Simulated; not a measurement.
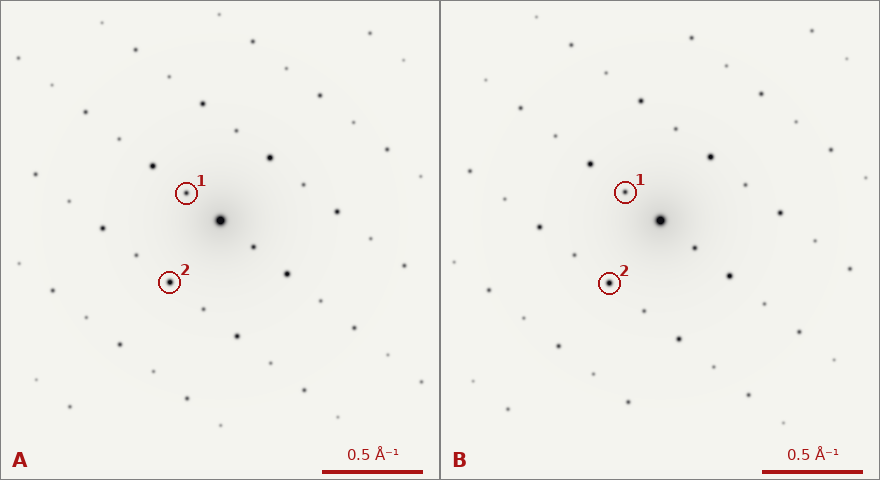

Kinematic electron diffraction patterns (120 kV, B = 0.5 Å², same scale) along [1-10] of the run's own cell, for the start and the end of one relaxation of SrSi with DFT PBE, scalar-relativistic, plane waves, PAW. k mesh 16×16×12. The start is a generated model structure, and the relaxation ends in the nearest stationary point of its symmetry, not necessarily the ground state. Spot 1 is 0 0 -1 and spot 2 is 1 1 0 in both.

Start structure:

```yaml
crystal:
  lattice:
    - [3.50685, 0.00000, 0.00000]
    - [0.00000, 3.50685, 0.00000]
    - [0.00000, 0.00000, 4.59648]
  atoms:
    - { symbol: Sr, position: [0.50000, 0.50000, 0.50000] }
    - { symbol: Si, position: [0.00000, 0.00000, 0.00000] }
```

### Which pattern belongs to the start structure, and which to the relaxed one?

A is the start: its cell gives d(1) = 4.596 Å, d(2) = 2.480 Å and an angle of 90.0°. B is the relaxed structure, with d(1) = 4.432 Å (-3.6 %), d(2) = 2.448 Å (-1.3 %) and 90.0°.

### Summarise the relaxation behind the change.

The volume changed by -6.0 % to 26.56 Å³ an atom; the fractional coordinates hardly changed; the space group stayed P4/mmm (No. 123); the free energy fell by 17 meV an atom. Relaxed cell: a = 3.462 Å, b = 3.462 Å, c = 4.432 Å, α = 90.00°, β = 90.00°, γ = 90.00°.

Run time: the PBE cell relaxation behind this (2 atoms in its input) took 51 s on one thread of Arm Neoverse V2, with a peak memory of 0.48 GiB. The command was `dft run input.yaml --threads 1 --pin off --max-ram 2560MiB --backend cpu --events-out ev --progress --plain --runs-dir out`. The host was shared, so the time is rough. The program was a development build.
